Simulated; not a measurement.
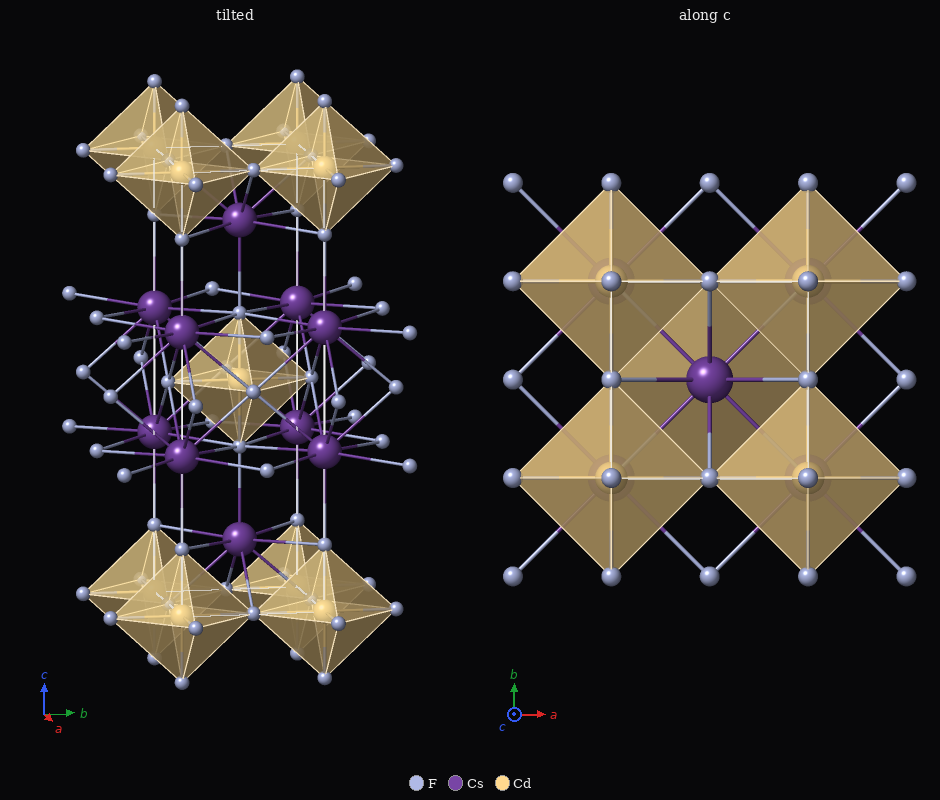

This polyhedral model is shown slightly off an axis and along the c axis. Thin lines show the conventional unit cell, with boundary atoms drawn in all their periodic places. Some neighbours outside the box are added. Cell: a = 4.64 Å, b = 4.64 Å, c = 14.37 Å, α = 90.00°, β = 90.00°, γ = 90.00°.

The geometry is that of a generated cell, made by putting these elements into a known structure type (the compound may or may not exist in this form), without relaxation. An electronic-structure calculation with the program was run on it.

Q: Describe the crystal.

A: The formula is Cs₂CdF₄. It belongs to space group I4/mmm (No. 139) and has a body-centred tetragonal lattice. The arrangement is known as K₂NiF₄ type. Content of the cell: 4 Cs, 2 Cd, 8 F (Z = 2). The polyhedra are CdF6 octahedra; they share corners. The coordination shell of Cs holds nine F at about 3.0 to 3.3 Å. The coordination shell of Cd holds six F in a distorted octahedral arrangement at about 2.2 to 2.3 Å. F takes two kinds of site: 4e with five Cs and one Cd in a distorted octahedral arrangement (about 3.0 to 3.3 Å to Cs, 2.2 Å to Cd); 4c with four Cs and two Cd in a distorted octahedral arrangement (about 3.1 Å to Cs, 2.3 Å to Cd).

The calculation used an electronic-structure code, DFT, PAW plane waves, r2SCAN, with a plane-wave cutoff of 500 eV, k-points about 0.24 Å⁻¹ apart, Gaussian smearing of 0.013 eV, no spin polarisation.

Q: Metal or not?

A: An insulator at this level, with a gap of 4.79 eV on the k-mesh.

Q: What Bader charges do the atoms carry?

A: Cs +0.91 e; Cd +1.46 e; F -0.82 e.

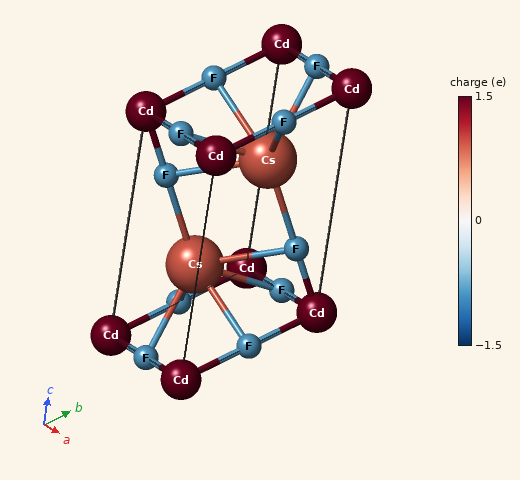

The atoms coloured by those charges. The run's cell of 7 atoms is drawn, so axes and origin can differ from the first picture.

Q: Do the forces and the stress vanish for this geometry?

A: No. The largest force is 0.23 eV/Å, on Cs. The pressure is -1.1 GPa. The stress isn't hydrostatic: its largest component is 1.8 GPa in size.

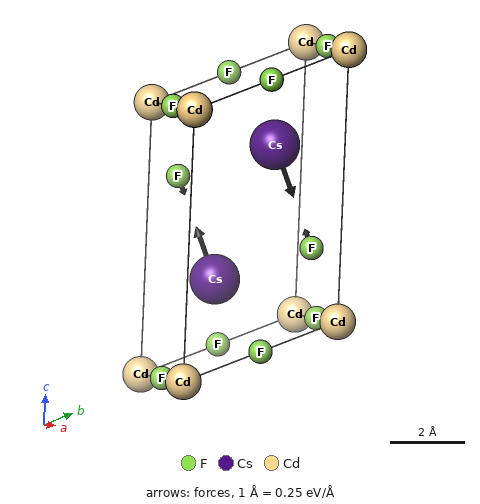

The forces as arrows. The run's cell of 7 atoms is drawn, so axes and origin can differ from the first picture.

Timing: the run behind this (7 atoms in its input) took 85 s (wall time) on one thread (processor not recorded). The program was a development build.
